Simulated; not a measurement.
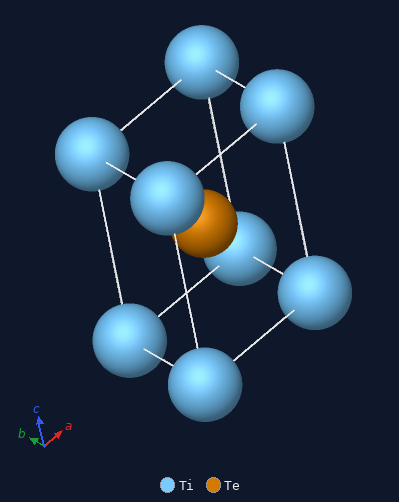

The image is a spheres-only drawing of a crystal, viewed slightly off an axis. The wireframe shows the simulation cell.

```
CELL_PARAMETERS angstrom
0.00000 3.08299 3.08299
3.08299 0.00000 3.08299
3.08299 3.08299 0.00000
ATOMIC_POSITIONS crystal
Ti 0.00000 0.00000 0.00000
Te 0.50000 0.50000 0.50000
```

Calculation details: unnamed code, DFT, PAW plane waves, PBE+U; plane-wave cutoff 420 eV, a 7×7×7 k-point grid, Fermi-Dirac smearing of 0.1 eV, U_eff = 6.97 eV on Ti d, collinear spins. The state is ferromagnetic.

State the Bader charges by element.

Answer. Ti +1.37 e; Te -1.37 e.

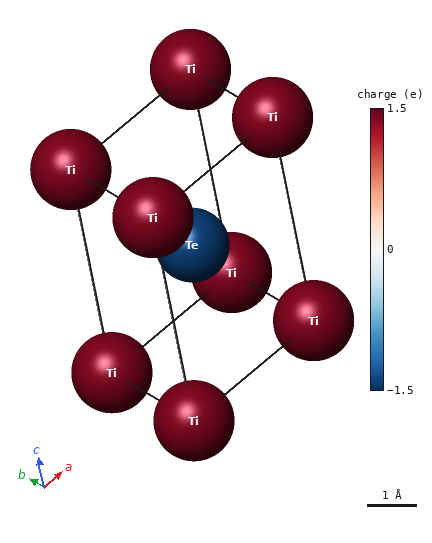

The atoms coloured by those charges.

Where the cell comes from: a generated cell, made by putting these elements into a known structure type (the compound may or may not exist in this form). No relaxation was applied. It was run through an electronic-structure code as a DFT input.

Cost: the run behind this (2 atoms in its input) took 84 s of wall time on one thread (processor not recorded). The program was a development build.
